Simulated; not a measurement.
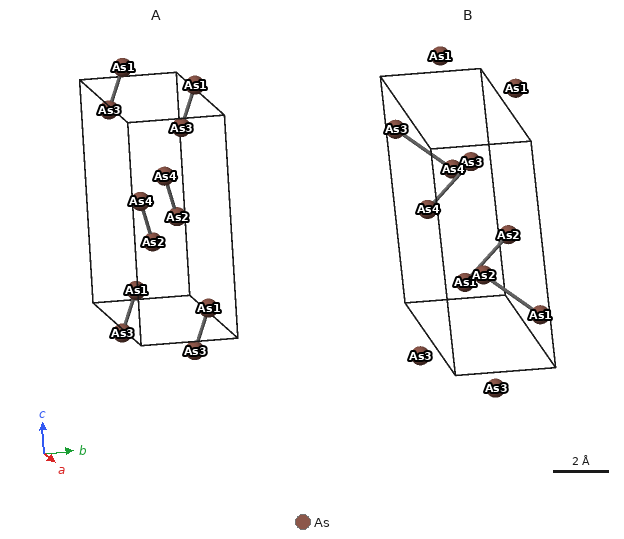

Two geometries of solid As (built on the F_15 type) (coarse preliminary run), drawn at one scale. One is the start of a relaxation, the other its converged end. A ball-and-stick model of the conventional cell (2 times the calculation's cell), seen slightly off an axis. Lengths and directions refer to the drawn axes.

Method: DFT PBE, scalar-relativistic, plane waves, PAW. (plane-wave cutoff 420 eV; k-point mesh 6 × 6 × 2; occupations gaussian; smearing width 0.1 eV; no spin polarisation; cell and atoms relaxed; force threshold 0.04 eV/Å; at most 70 steps)

Which geometry has the lower energy?

Structure B is the relaxed one. Case: F type (C2/c, No. 15). The largest moves relative to the cell, 0.90 Å, are those of As1, As2, As3 and As4. As4 goes along [0 −3 1]. The volume changes by −1.8 %, with a 6.198 → 6.576 Å (+6.1 %), b 3.696 → 3.830 Å (+3.6 %), c 8.204 → 8.396 Å (+2.3 %), β 102.2° → 121.5°. Among the contacts that change: As1–As3 1.676 → 3.195 Å, As1–As2 3.227 → 2.540 Å, As1–As2 (another image) 3.184 → 2.548 Å, As1–As3 (another image) 3.814 → 3.179 Å. New near contacts form: As1–As2 (3.18 → 2.55 Å), As1–As2 (3.23 → 2.54 Å), As3–As4 (3.18 → 2.55 Å), As3–As4 (3.23 → 2.54 Å). Near contacts open: As1–As3 (1.68 → 3.19 Å), As2–As4 (1.68 → 3.19 Å). The space group, which depends on the tolerance, stays C2/c (No. 15). Over 10 accepted moves (12 points after the start) the energy falls by 3520 meV per atom. Largest force component: 28 eV/Å at the start, 0.0051 eV/Å at the end. Pressure: 64.24 GPa at the start and 0.01 GPa at the end. The SCF was repeated twice at an unchanged geometry on a basis and grid sized afresh for the cell, which shifted the energy by 2.7 meV per atom at most.

Limits of the set-up: the k-point mesh may be coarse for a cell with partly filled bands.

Timing: the PBE cell relaxation behind this (4 atoms in its input) needed 60 s of wall time on one thread (processor not recorded). The program was a development build.
